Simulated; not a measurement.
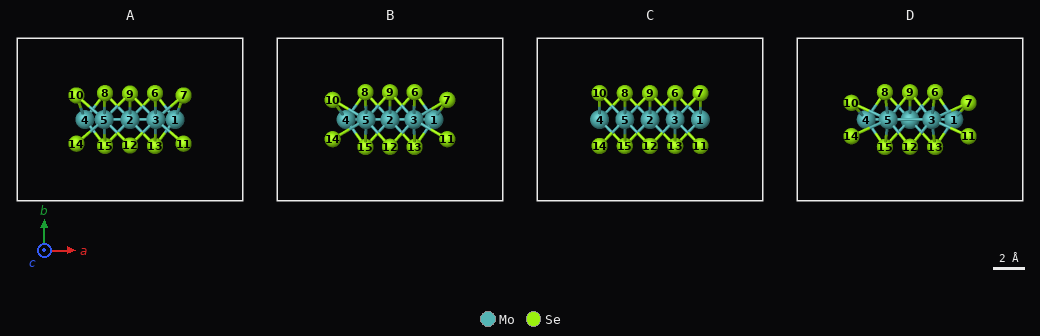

4 geometries from one relaxation of a wire of composition MoSe₂, in shuffled order. A ball-and-stick model of the cell of the calculation, with the vacuum cut short (origin shifted), seen along the c axis.

Case: armchair ribbon, 5 formula units a period.

The calculation used DFT PBE, scalar-relativistic, plane waves, PAW. Settings: plane-wave cutoff 420 eV; k-point mesh 1 × 1 × 10; occupations gaussian; smearing width 0.05 eV; no spin polarisation; cell relaxed at fixed a, b, alpha, beta, gamma; force threshold 0.02 eV/Å; at most 45 steps.

**Order the frames from highest to lowest energy.**

C, A, B, D. They are steps 0, 2, 4, 9, at +4.330 eV per cell of the calculation, +1.560 eV per cell of the calculation, +0.330 eV per cell of the calculation relative to the last. After 8 accepted moves (9 points after the start) the energy has fallen by 4.330 eV per cell of the calculation. The largest force component goes from 4.3 to 0.0099 eV/Å. The SCF was repeated once at an unchanged geometry on a basis and grid sized afresh for the cell, which shifted the energy by 0.5 meV per cell of the calculation at most. The largest moves, 0.83 Å, are those of Se7, Se10, Se11 and Se14. By element the largest moves are Se 0.83 Å, Mo 0.43 Å. Along the periodic axis the drawn cell goes c 5.689 → 5.768 Å (+1.4 %). Some distances before and after: Se10–Se14 3.929 → 3.039 Å, Se11–Se12 3.285 → 3.875 Å, Mo3–Mo5 3.285 → 2.836 Å, Mo1–Mo2 3.285 → 2.853 Å. Bond angles that change, for instance: Se10–Mo4–Se14 180.0° → 131.3°, Se7–Mo3–Se11 100.2° → 64.8°, Se7–Mo3–Se12 180.0° → 155.1°.

Limits of the set-up: the k-point mesh is coarse for a cell with partly filled bands.

Cost: the PBE cell relaxation behind this (15 atoms in its input) took 1.9 min of wall time on 4 threads of Intel Xeon 6975P-C (Granite Rapids), with a peak memory of 3.5 GiB. Command: `dft run input.yaml --threads 4 --pin off --max-ram 11264MiB --backend cpu --events-out ev --progress --plain --runs-dir out`. The host was shared with other jobs. The program was a development build.
